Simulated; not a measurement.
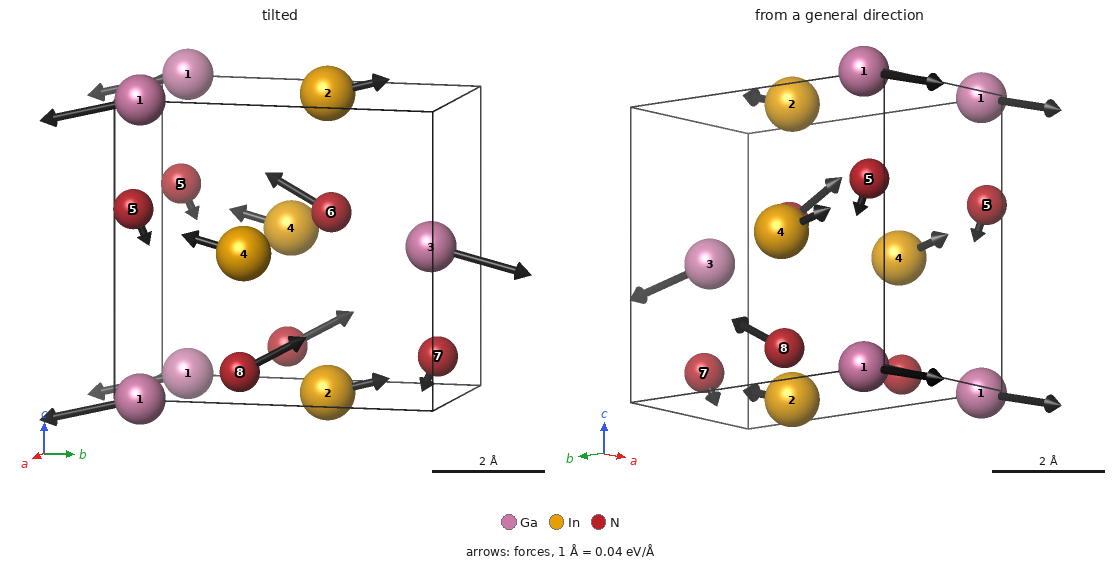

Structure drawing (spheres-only), viewed slightly off an axis and from a general direction. Atoms at the boundary of the simulation cell (the box) are drawn once for each face, edge or corner they touch. The arrows are the computed forces on the atoms.

System: InGaN$_{2}$. Calculation details: DFT, PBE, plane waves, PAW; E_cut = 420 eV, an 8×4×6 k-point grid, Fermi-Dirac smearing of 0.02 eV, no spin polarisation.

Question: Are the atoms in equilibrium?

Answer: No. The atoms still feel forces of up to about 0.06 eV/Å, above a usual threshold of 0.01 to 0.03 eV/Å.

Question: Find the atom with the largest force.

Answer: Ga1 and Ga3, about 0.06 eV/Å.

Starting structure: a structure type filled with these elements by a generator (whether the compound takes this form wasn't checked). Earlier steps of the study may have refined or changed the cell and positions. A calculation with the program used it as input.

The PBE band structure behind this (8 atoms in its input) took 18 s (wall time) on 4 threads of Arm Neoverse V1, with a peak memory of 0.68 GiB. The host was shared, and the program was a development build.
